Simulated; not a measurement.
System: Lu$_{2}$Se$_{3}$, space group P-3m1 (No. 164), 5 atoms in the cell; a = 4.051 Å, c = 10.605 Å (hexagonal axes). Run without spin-orbit coupling: LDA, built-in PAW, 6×6×3 k mesh, 420 eV cutoff, Fermi-Dirac smearing of 0.05 eV. Run with it: LDA, built-in PAW, 6×6×3 k mesh, 420 eV cutoff, Fermi-Dirac smearing of 0.05 eV. Neither carries moments.

Without spin-orbit coupling the direct gaps are 2.37 eV at Γ and 2.56 eV at M.

Question: What does spin-orbit coupling change near the gap?

Answer: Without it a twofold level lies 0.159 eV above a single one. The coupling mixes them into three pairs, the lower two 0.115 and 0.524 eV under the top one. The vertical gap goes from 2.37 to 2.20 eV at Γ and from 2.56 to 2.43 eV at M. The smallest gap over all k points computed narrows from 1.78 eV (valence top at Γ, conduction bottom at a point off the named ones) to 1.64 eV (valence top at Γ, conduction bottom at M).

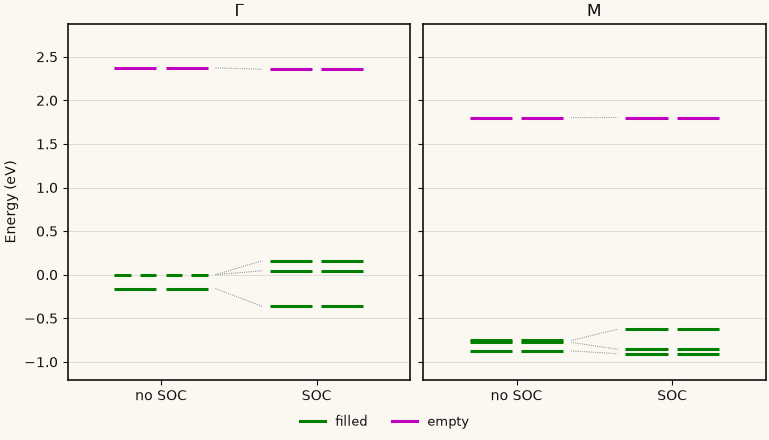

Levels at Γ and M, each bar one state with spin counted. Zero is the valence top without spin-orbit coupling, and the two sets are aligned on the mean of the six top valence states at Γ.

The PAW data sets were made with another functional. LDA, GGA and most meta-GGA functionals understate gaps. Semilocal functionals put the filled 4f levels of Lu too high. The cell was built by a generator and needn't be a form met in nature.

Wall-clock times with 5 atoms in the input: LDA band structure, 33 s on 2 threads of Arm Neoverse N1; LDA band structure with spin-orbit coupling, 2.5 min on 2 threads of Intel Xeon Platinum 8488C (Sapphire Rapids). Launch command: `dft run input.yaml --threads 2 --pin off --max-ram 5632MiB --backend cpu --events-out ev --progress --plain --runs-dir out`. Each time covers all that its run computed. The hosts were shared, and the program was a development build.
